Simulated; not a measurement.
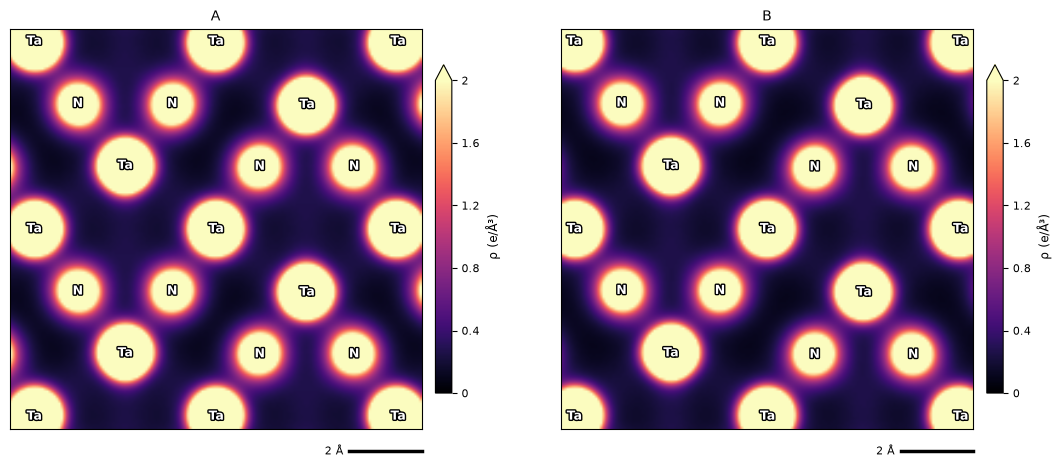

Ta₅N₆. The valence charge density (pseudo) of two cells that differ in size and shape, on the (11̄0) plane of each (indices in the axes of the calculation cell), at one length scale and on one colour scale: B has 11.2 Å³ an atom and A 10.6.

All numbers below come from DFT, PBE, plane-wave PAW, default files, scalar-relativistic.

In a PAW calculation such maps are meaningful between the atoms, not at the nuclei.

The larger cell:

```
CELL_PARAMETERS angstrom
5.17600 0.00000 0.00000
-2.58800 4.48255 0.00000
0.00000 0.00000 10.66359
ATOMIC_POSITIONS crystal
Ta 0.33333 0.66667 0.00000
Ta 0.66667 0.33333 0.50000
Ta 0.66667 0.33333 0.00000
Ta 0.33333 0.66667 0.50000
Ta 0.32481 0.00000 0.25000
Ta 0.32481 0.32481 0.75000
Ta 0.00000 0.32481 0.25000
Ta 0.67519 0.00000 0.75000
Ta 0.67519 0.67519 0.25000
Ta 0.00000 0.67519 0.75000
N 0.34061 0.00000 0.62256
N 0.34061 0.34061 0.12256
N 0.00000 0.34061 0.62256
N 0.65939 0.00000 0.12256
N 0.65939 0.65939 0.62256
N 0.00000 0.65939 0.12256
N 0.00000 0.65939 0.37744
N 0.65939 0.65939 0.87744
N 0.65939 0.00000 0.37744
N 0.00000 0.34061 0.87744
N 0.34061 0.34061 0.37744
N 0.34061 0.00000 0.87744
```

The smaller cell: a = 5.176 Å, b = 5.176 Å, c = 10.042 Å, α = 90.00°, β = 90.00°, γ = 120.00°.

**What changes from the larger cell to the smaller?**

From the larger cell to the smaller, the shortest Ta–N contact goes from 2.15 to 2.10 Å, and the density at its midpoint from 0.63 to 0.7 e/Å³; the pressure goes from −1.7 to 18 GPa.

Of two timed runs behind this (inputs of 22 atoms), the shorter took 17 s of wall time and the longer 19 s, on 4 threads of AMD EPYC 9R45 (Zen 5). Launch command: `dft run input.yaml --threads 4 --pin off --max-ram 8192MiB --backend cpu --events-out ev --progress --plain --runs-dir out`. The hosts were shared with other jobs. The program was a development build.
